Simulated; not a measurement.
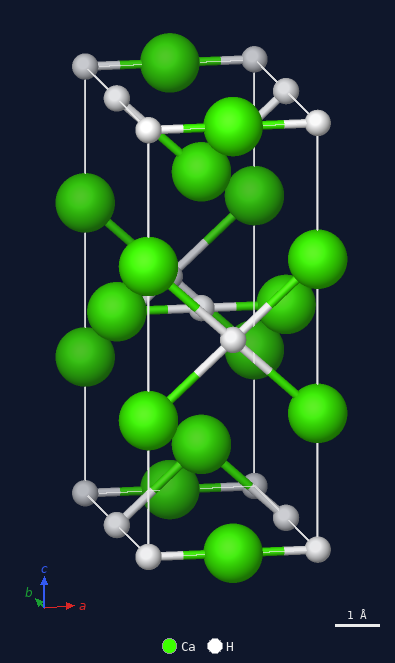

The crystal in a ball-and-stick representation, seen slightly off an axis. The frame is the conventional unit cell; atoms at its boundary are shown with their periodic copies. Cell: a = 3.94 Å, b = 7.11 Å, c = 9.94 Å, α = 90.00°, β = 90.00°, γ = 90.00°.

The initial geometry was a random cell made by a generator, so it need not be a real form of the compound. Earlier steps of the study may have refined or changed the cell and positions. It was run through an electronic-structure code as a DFT input.

What can be read from this drawing?

Answer. It has the composition Ca₃H₂. Its lattice is body-centred orthorhombic, its space group Immm (No. 71). The cell comprises 2 formula units: 6 Ca, 4 H. Every Ca atom has two H at about 2.0 to 2.7 Å as neighbours. H takes two kinds of site: 2d with four Ca in a distorted square planar arrangement at about 2.7 Å; 2a with two Ca in a linear arrangement at about 2.0 Å. The bonds build CaH and Ca2H chains along [100].

Setup: DFT PBE, scalar-relativistic, plane waves, PAW; an energy cutoff of 420 eV, k-points about 0.15 Å⁻¹ apart, Gaussian smearing of 0.1 eV, no spin polarisation.

What does the calculation say: metal or gapped?

Answer. No gap: in this calculation bands cross the Fermi level.

State the Bader charges by element.

Answer. Ca +0.09 to +0.84 e; H -0.91 to -0.85 e.

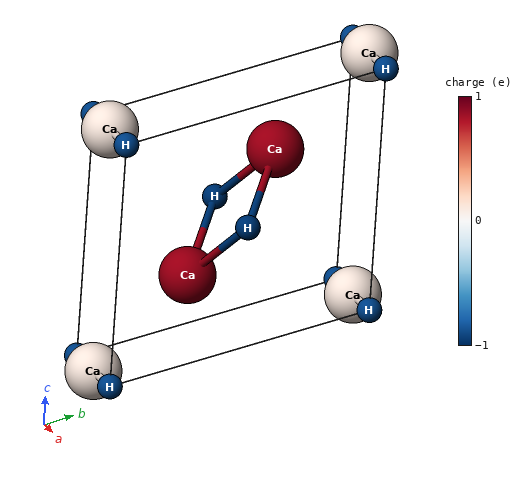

The atoms coloured by those charges. The run's cell of 5 atoms is drawn in a reduced setting, so axes and origin can differ from the first picture.

Can this geometry be taken as optimised?

Answer. Yes. All forces vanish to within 0.01 eV/Å. The pressure is 0.0 GPa, close to zero.

Timing: the PBE single point behind this (5 atoms in its input) needed 1.9 min of wall time on one thread of Intel Xeon Platinum 8488C (Sapphire Rapids), with a peak memory of 1.6 GiB. Launch command: `dft run input.yaml --threads 1 --pin off --max-ram 2560MiB --backend cpu --events-out ev --progress --plain --runs-dir out`. The host was shared with other jobs. The program was a development build.
